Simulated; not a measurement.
## Electronic structure of Be in real space

The calculation's input:

```
crystal:
  lattice:
    - [-1.4376737955, 1.1787347918, 1.0518629325]
    - [1.1787347918, -1.4376737955, 1.0518629325]
    - [2.6019775077, 2.6019775077, -1.526110192]
  atoms:
    - { symbol: Be, position: [0.9583948535, 0.0416051465, 0.0] }
    - { symbol: Be, position: [0.7916051465, 0.2083948535, 0.5] }
hamiltonian:
  xc: lda
  pseudopotentials:
    kind: paw
    paw:
      Be: "pseudopotentials/Be.paw"
basis:
  ecutwfc: 420
  fft_grid_basis: typed
kpoints:
  mp_grid: { grid: [30, 30, 15], shift: [0, 0, 0] }
magnetization:
  spin_polarized: false
scf:
  occupations: { method: fermi_dirac, width: 0.1 }
output:
  stress: true
  write_density: true
  write_potential: true
  elf: true
  volumetric_format: npy
```

Below, planes, directions and counts refer to the conventional cell (a = 2.14 Å, b = 2.14 Å, c = 3.36 Å, α = 89.99°, β = 90.01°, γ = 119.99°).

Space group P6₃/mmc (the run itself found C2/c); set up as Be, beta-Sn type; a generated structure, not necessarily the stable one; changed on purpose from its base cell (volume × 0.88); computed pressure about 21 GPa in this cell.

The calculation used an electronic-structure code, DFT, LDA (PW92), plane waves (420 eV) with PAW, scalar-relativistic.

In a PAW calculation such maps are meaningful between the atoms, not at the nuclei.

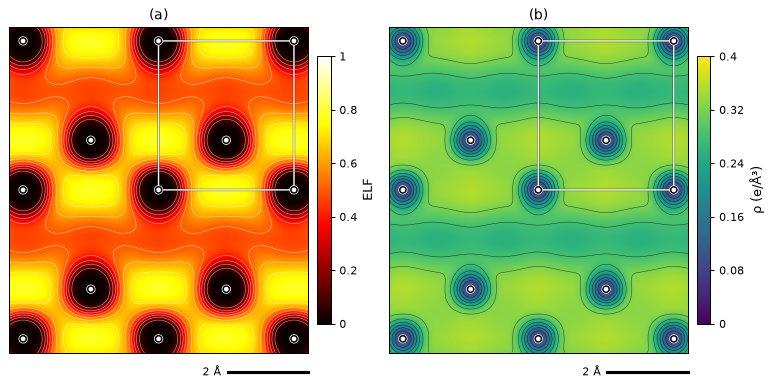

Figure 1. (a) electron localisation function; (b) valence pseudo-density on the (110) plane of the conventional cell. Circles mark the nuclei in the plane (Be).

> Describe what can be read from this map.

The plane passes through Be nuclei. Be–Be (2.09 Å): ρ is about 0.33 e/Å³ halfway; the ELF peaks at about 0.65 between the atoms. Between the atoms the lowest density in this plane is 0.25 e/Å³. The ELF has a maximum of about 0.80 in the space between the atoms, on no atom or two-centre bond.

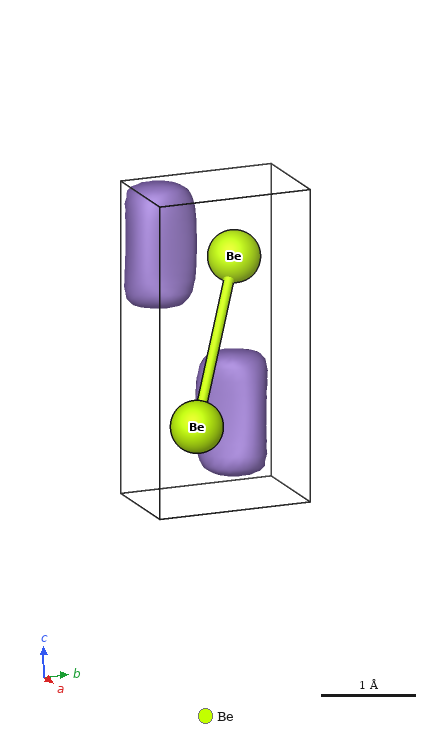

Figure 2. Isosurface of the ELF at 0.7 (purple), seen slightly off an axis. Core shells and regions of very low density are left out. Sticks mark near contacts.

> What do the ELF domains correspond to?

The surface consists of two pockets between the atoms, centred on no nucleus (multi-centre or interstitial), counted in one cell of 2 atoms. Any copies at cell faces, edges or corners count once. There are no localised bonds or lone pairs at this value.


 Be–Be (2.14 Å): the ELF peaks at about 0.60 between the atoms.

> Does the calculation make it a metal, or give it a gap?

It is gapless in this calculation (a metal or semimetal).

The run behind this (2 atoms in its input) took 18 s of wall time on 2 threads (processor not recorded). The program was a development build.
